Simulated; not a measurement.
Given this structure, the end point of a relaxation at fixed volume with DFT PBE, scalar-relativistic, plane waves, PAW, written in its standard cell:

Space group R-3m:H (No. 166). a = 4.108 Å, b = 4.108 Å, c = 20.712 Å, α = 90.00°, β = 90.00°, γ = 120.00°
| atom | site | symmetry | x | y | z |
| --- | --- | --- | --- | --- | --- |
| Na | 3b | -3m | 0.3333 | 0.6667 | 0.1667 |
| Yb | 3a | -3m | 0.0000 | 0.0000 | 0.0000 |
| Se | 6c | 3m | 0.0000 | 0.0000 | 0.2566 |

### Predict the [101] zone-axis pattern (200 kV, kinematic, B = 0.5 Å²).

The spots form an oblique net (close to centred rectangular) whose two shortest vectors correspond to d = 3.51 Å and 1.34 Å, 79.9° apart. They are -1 1 1 and 1 2 -1. The pattern has symmetry 2. The lattice centring (R) removes all reflections that break −h + k + l = 3n; reflections such as 2 -2 -2, 2 1 -2 are allowed by the space group alone, but for these atoms absent or too weak to see.

Strongest reflections with d > 0.80 Å, one of each family (|F|² from tabulated Gaussian fits of the electron scattering factors, times a small damping for the curvature of the Ewald sphere):

| hkl | d (Å) | I (strongest = 100) |
| --- | --- | --- |
| 0 3 0 | 1.186 | 100 |
| 4 -1 -4 | 0.969 | 56 |
| 1 -1 -1 | 3.507 | 53 |
| 4 -4 -4 | 0.877 | 41 |
| 3 0 -3 | 1.169 | 14 |
| 3 -3 -3 | 1.169 | 14 |

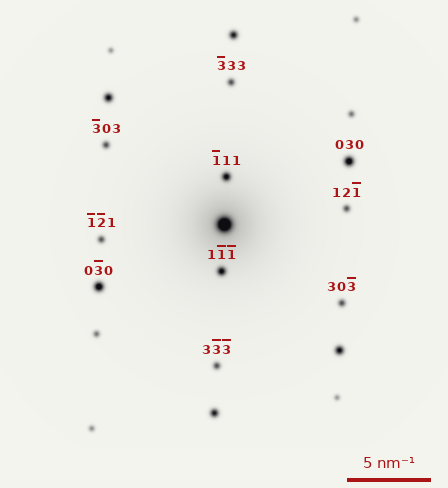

Calculated pattern, seen from the source side with [101] pointing towards the source.

Cost: a run of the PBE fixed-volume relaxation behind this (4 atoms in its input) took 27 s on 4 threads of AMD EPYC 9R45 (Zen 5), with a peak memory of 1 GiB. The command was `dft run input.yaml --threads 4 --pin off --max-ram 7168MiB --backend cpu --events-out ev --progress --plain --runs-dir out`. The host was shared with other jobs. The program was a development build.
